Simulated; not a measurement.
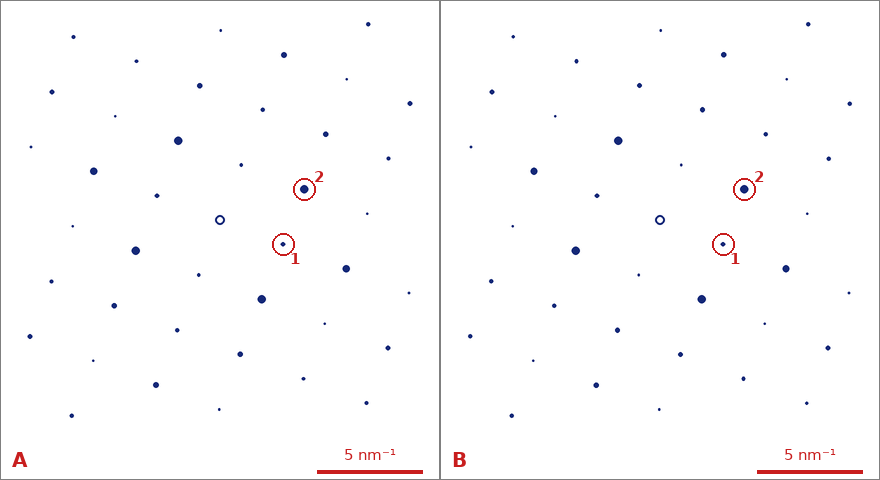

Kinematic electron diffraction patterns (120 kV, B = 0.5 Å², same scale) along [011] of the run's own cell, for the start and the end of one relaxation of MgS with DFT, PAW plane waves, pbe. k mesh 6×6×6. The start is a generated model structure, and the relaxation ends in the nearest stationary point of its symmetry, not necessarily the ground state. Spot 1 is -1 -1 1 and spot 2 is 0 -2 2 in both.

Start structure:

```
CELL_PARAMETERS angstrom
-3.55743 3.55743 3.10693
3.55743 -3.55743 3.10693
3.55743 3.55743 -3.10693
ATOMIC_POSITIONS crystal
Mg 0.75000 0.25000 0.50000
Mg 0.25000 0.75000 0.50000
Mg 0.25000 0.25000 0.00000
Mg 0.75000 0.75000 0.00000
S 0.67900 0.17900 0.85800
S 0.17900 0.32100 0.50000
S 0.32100 0.82100 0.14200
S 0.82100 0.67900 0.50000
```

Which pattern belongs to the start structure, and which to the relaxed one?

A is the start: its cell gives d(1) = 3.107 Å, d(2) = 2.340 Å and an angle of 41.1°. The spot positions hardly differ, so the intensities decide: those computed from the start structure match A, and B is the relaxed structure.

Name reflections whose intensity changes strongly on relaxation.

3 -1 1 goes from 16 to 6.4 % of the strongest spot; 2 -2 2 goes from 6 to 14 % of the strongest spot.

What did the relaxation do to the structure and the energy?

The cell was held fixed; with the mean shift removed, the atoms moved by up to 0.11 Å relative to the cell; the space group stayed I4/mcm (No. 140); the free energy fell by 30 meV an atom.

The run behind this (8 atoms in its input) took 38 s on 2 threads of Arm Neoverse V2, with a peak memory of 0.47 GiB. Launch command: `dft run input.yaml --threads 2 --pin off --max-ram 2560MiB --backend cpu --events-out ev --progress --plain --runs-dir out`. The host was shared with other jobs. The program was a development build.
